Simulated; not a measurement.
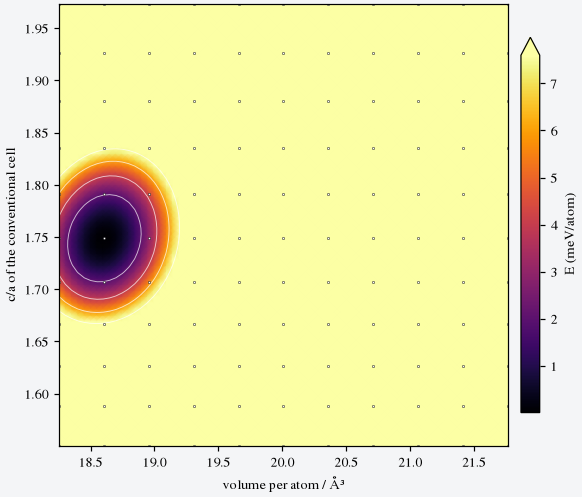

ThSeO (P4/nmm, No. 129; 6 atoms in the cell). 
- The energy is mapped over volume and the cell's shape.
- First axis: volume per atom. Second axis: c/a of the conventional cell.
- Nothing is relaxed (fractional coordinates fixed).
- Grid: 11 × 11 points.
- Points are written as (first, second).
- All energies are given in meV/atom relative to the lowest grid point.
- Computed with DFT PBEsol, scalar-relativistic, plane waves, PAW. Settings: cutoff 420 eV, k-mesh 10×10×6 in the order of the run's cell vectors, gaussian smearing 0.05 eV, no spin polarisation.

Drawn: a smooth colour map with a few white contour lines, dots at the grid points, one colour for all values above the top of the scale. Between grid points the surface is interpolated.

### Estimate the position of the minimum and the force constants in these coordinates.

The interpolated minimum is at volume per atom ≈ 18.605 Å³, c/a of the conventional cell ≈ 1.749. The curvatures there are about 0.29 eV/(Å³)² and 14 eV, with a cross term of about −0.26 eV/Å³ (per cell of 6 atoms). Round the minimum the two coordinates are weakly coupled (coupling −0.13 in units of the two stiffnesses).

The run behind this (6 atoms in its input) needed 18 min (wall time) on 4 threads of Arm Neoverse V1. Command: `dft run input.yaml --threads 4 --pin off --max-ram 10240MiB --backend cpu --events-out ev --progress --plain --runs-dir out`. The host was shared with other jobs. The program was a development build.
